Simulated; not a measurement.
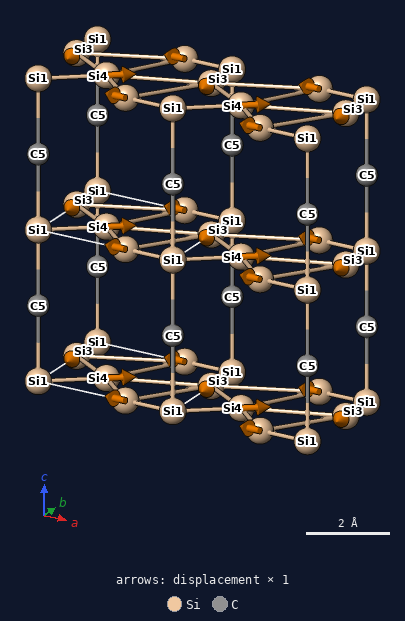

A relaxation of crystalline Si4C (a generated structure, set up in P-62m) (coarse preliminary run). The starting structure is drawn; orange arrows show the displacements (the part carried along by the change of the cell is left out), at their true length.

A ball-and-stick model of the cell of the calculation, repeated 2 × 1 × 2 with one cell outlined, seen slightly off an axis.

All numbers below come from DFT PBE, scalar-relativistic, plane waves, PAW. Settings: plane-wave cutoff 420 eV; k-point mesh 6 × 6 × 6; occupations gaussian; smearing width 0.1 eV; no spin polarisation; cell and atoms relaxed; force threshold 0.04 eV/Å; at most 70 steps.

Which element moves most?

Silicon: up to 0.76 Å, against 0.00 Å for carbon.

Describe the change and its energy.

Over 6 accepted moves (8 points after the start) the energy falls by 3026 meV per atom. Largest force component: 22 eV/Å at the start, 0.00031 eV/Å at the end. Pressure: 80.51 GPa at the start and 0.13 GPa at the end. The line search rejected the trial step at point 5 of the run, counted from 0. At 1 point the geometry stayed and the basis and grid were re-selected for the new cell (energy shift of 2.0 meV per atom at most each time). The largest moves relative to the cell, 0.76 Å, are those of Si atoms. C stays in place. The drawn cell changes as follows: a = b 4.798 → 5.162 Å (+7.6 %), c 3.737 → 3.519 Å (−5.8 %); the volume changes by +9.0 %. Among the contacts that change: Si–Si 2.926 → 4.470 Å, Si–Si 1.689 → 2.581 Å, C–Si 2.519 → 3.124 Å, Si–Si 3.109 → 2.581 Å. Bond angles that change, for instance: Si–Si–Si 125.7° → 180.0°, Si–Si–Si 174.3° → 120.0°, Si–Si–Si 65.7° → 120.0°. The space group (tolerance 0.01 Å) goes from P-62m (No. 189) to P6/mmm (No. 191).

Run time: the PBE cell relaxation behind this (5 atoms in its input) took 52 s of wall time on one thread of AMD EPYC (Zen 3), with a peak memory of 0.38 GiB. Command: `dft run input.yaml --threads 1 --pin off --max-ram 2560MiB --backend cpu --events-out ev --progress --plain --runs-dir out`. The host was shared, and the program was a development build.
